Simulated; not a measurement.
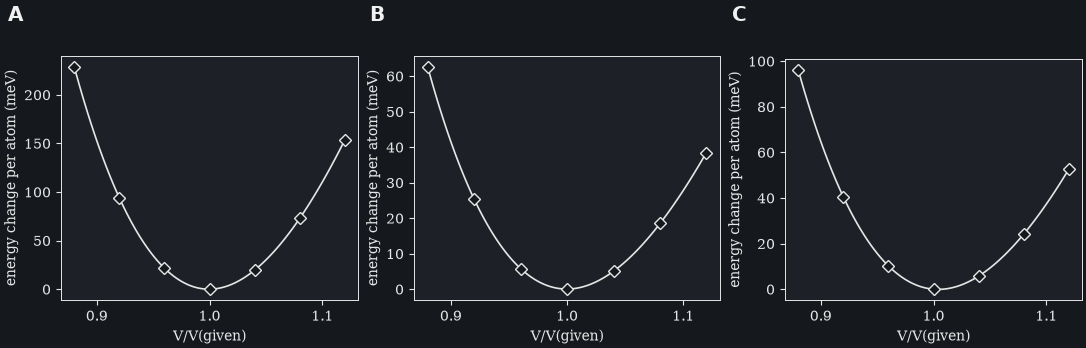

Each panel shows the energy change per atom against V/V(given) for one of these solids: In, Fd-3m (No. 227), 33.8 Å³/atom; Mo, P6/mmm (No. 191), 15.3 Å³/atom; Sn, Pm-3m (No. 221), 27.0 Å³/atom.

Method: plane-wave DFT, scalar-relativistic PAW made under PBE with cores redone for the functional, no dispersion; the given relaxed cell is scaled uniformly, energy at zero smearing counts from the unscaled cell, pressure at the given Fermi-Dirac smearing is positive in compression. Level: LDA, no spin polarisation.

**Which panel belongs to which solid?**

A is Mo (energy change per atom from 0 meV to 229 meV, V0 15.34 Å³/atom, B0 269 GPa); B is In (energy change per atom from 0.00 meV to 62.56 meV, V0 33.75 Å³/atom, B0 31.9 GPa); C is Sn (energy change per atom from 0.00 meV to 96.06 meV, V0 27.15 Å³/atom, B0 57.6 GPa).

Time and hardware: 21 timed runs behind this took 0.85 to 2.1 s of wall time each (median 1.2 s), on 2 threads of Arm Neoverse V2 (where recorded). Some hosts were shared, and the program was a development build.
